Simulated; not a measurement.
System: PbS, space group I4/mmm (No. 139), 2 atoms in the cell, rocksalt type, epitaxial (xy) strain +4.0%.

```yaml
crystal:
  lattice:
    - [0.00000, 3.10672, 2.95752]
    - [3.10672, 0.00000, 2.95752]
    - [3.10672, 3.10672, 0.00000]
  atoms:
    - { symbol: Pb, position: [0.00000, 0.00000, 0.00000] }
    - { symbol: S, position: [0.50000, 0.50000, 0.50000] }
```

DFT, HSE06, plane waves, PAW, no spin polarisation, 6×6×6 k mesh, 420 eV cutoff.

Predict the main features of the density of states.

There is a gap; over the k points computed it is 1.07 eV (direct among those points). The upper group of valence states starts about 5.1 eV under the valence-band top (which lies at −0.5 eV on this axis), with a gap beneath it; it holds about 6 electrons a cell.

Spin-orbit coupling is left out, which matters for Pb.

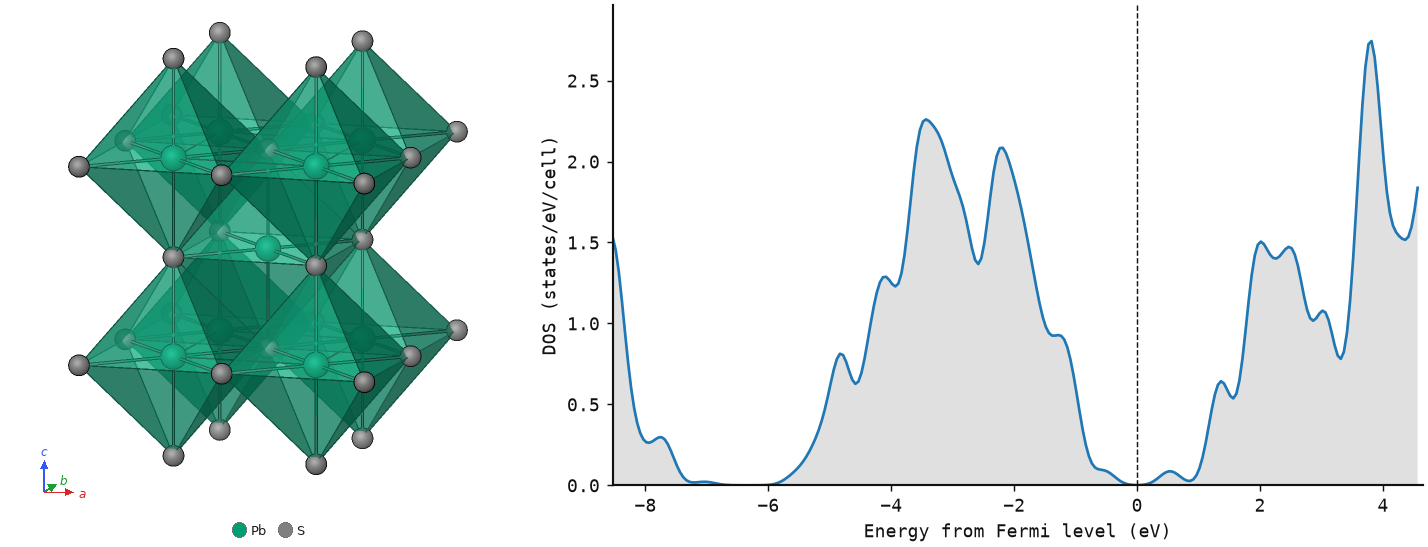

Density of states, beside the structure. Energies are counted from the Fermi level, put mid-gap where there is a gap. The curve is built from the levels of the k mesh with Gaussians 0.4 eV wide, which also blur the band edges.

The HSE06 single point behind this (2 atoms in its input) needed 62 s on one NVIDIA H100 GPU, with 2 threads of AMD EPYC 7R13 (Zen 3). The host was shared, so the time is rough. The program was a development build.
